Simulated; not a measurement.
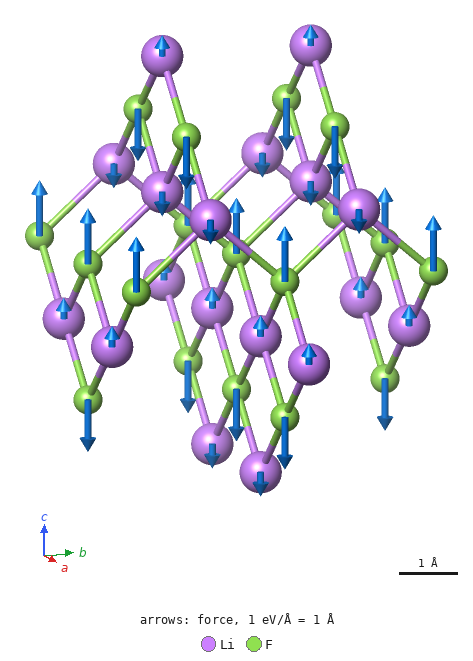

Starting geometry of a crystal of LiF (a generated structure, set up in Imm2) (coarse preliminary run) with the computed forces as blue arrows. The picture is a ball-and-stick view of the atoms within 4.2 Å of the atom that moves most (axes of the conventional cell (2 times the calculation's cell)), seen slightly off an axis. Lengths and directions refer to the drawn axes.

Method: DFT PBE, scalar-relativistic, plane waves, PAW. Settings: plane-wave cutoff 420 eV; k-point mesh 10 × 10 × 10; occupations gaussian; smearing width 0.1 eV; no spin polarisation; cell and atoms relaxed; force threshold 0.04 eV/Å; at most 70 steps.

### Is this structure relaxed? If not, where do the atoms go?

It isn't relaxed: the largest force vector, on an F atom, is 0.98 eV/Å. The atoms end up moving mostly along the starting forces (cosine between the two patterns 0.99). After 7 accepted moves (10 points after the start) the energy has fallen by 0.598 eV per cell of the calculation. Largest force component: 0.98 eV/Å at the start, 0.0023 eV/Å at the end. Pressure: 21.88 GPa at the start and 0.07 GPa at the end. At 3 points the geometry stayed and the basis and grid were re-selected for the new cell (energy shift of 0.101 eV per cell of the calculation at most each time). An F atom moves most relative to the cell: 0.076 Å along +c. By element the largest moves are F 0.076 Å, Li 0.044 Å. Cell: a 2.532 → 2.784 Å (+10.0 %), b 2.719 → 3.120 Å (+14.8 %), c 9.580 → 10.026 Å (+4.7 %). Volume +32.1 %. Some distances before and after: Li–Li 2.532 → 2.784 Å, F–Li 1.733 → 1.932 Å, Li–Li 2.399 → 2.590 Å, F–Li 1.755 → 1.913 Å. Bond angles that change, for instance: Li–F–Li 98.3° → 109.1°, F–Li–F 98.3° → 109.1°, F–Li–F 116.9° → 112.8°. The space group stays Imm2 (No. 44).

The PBE cell relaxation behind this (4 atoms in its input) took 1.9 min of wall time on one thread of Arm Neoverse V1, with a peak memory of 0.4 GiB. Command: `dft run input.yaml --threads 1 --pin off --max-ram 2560MiB --backend cpu --events-out ev --progress --plain --runs-dir out`. The host was shared, so the time is rough. The program was a development build.
